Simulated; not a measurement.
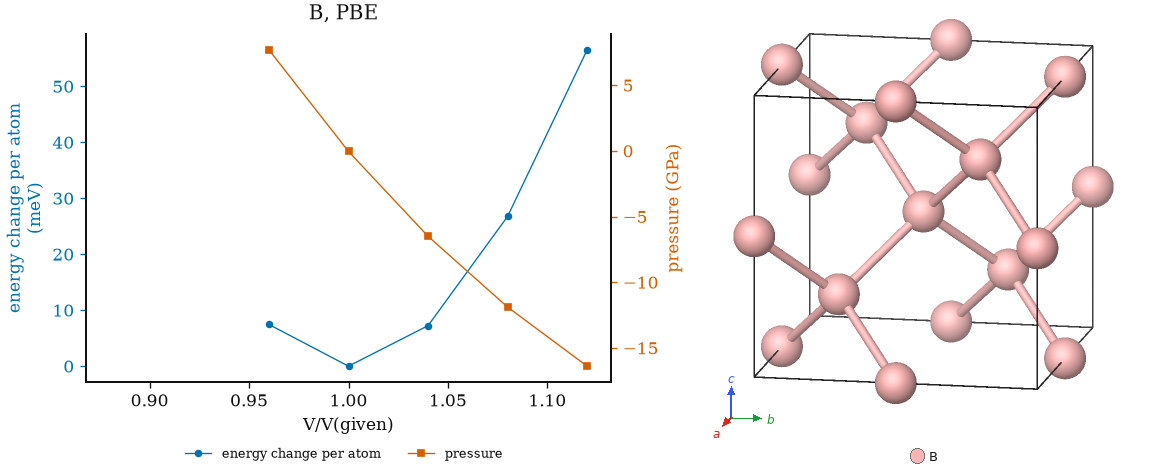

Plotted: energy change per atom and pressure against V/V(given) for B, space group Fd-3m (No. 227). The conventional cell is drawn beside the plot.

Starting cell:
```xyz
2
Lattice="0.0000 2.0262 2.0262 2.0262 0.0000 2.0262 2.0262 2.0262 0.0000" Properties=species:S:1:pos:R:3 pbc="T T T"
B     0.5065    0.5065    0.5065
B     3.5458    3.5458    3.5458
```

Computed with an electronic-structure code: plane-wave DFT, scalar-relativistic PAW made under PBE with cores redone for the functional, no dispersion; the given relaxed cell is scaled uniformly, energy at zero smearing counts from the unscaled cell, pressure at the given Fermi-Dirac smearing is positive in compression. Level: PBE, no spin polarisation.

- wave cutoff: 420 eV
- smearing width: 0.1 eV
- k mesh: 22×22×22

V(given) is 8.32 Å³/atom.

The points at V/V(given) 0.88 and 0.92 are left out of the plot. What values does the calculation give there?

```csv
V/V(given),energy change per atom (meV),pressure (GPa)
0.88,78.88,28.21
0.92,32.54,17.00
```

Time and hardware: 7 timed runs behind this (PBE equation of state; inputs of 2 atoms) took 4.1 to 5.2 s of wall time each (median 4.6 s), on one thread (processor not recorded). The program was a development build.
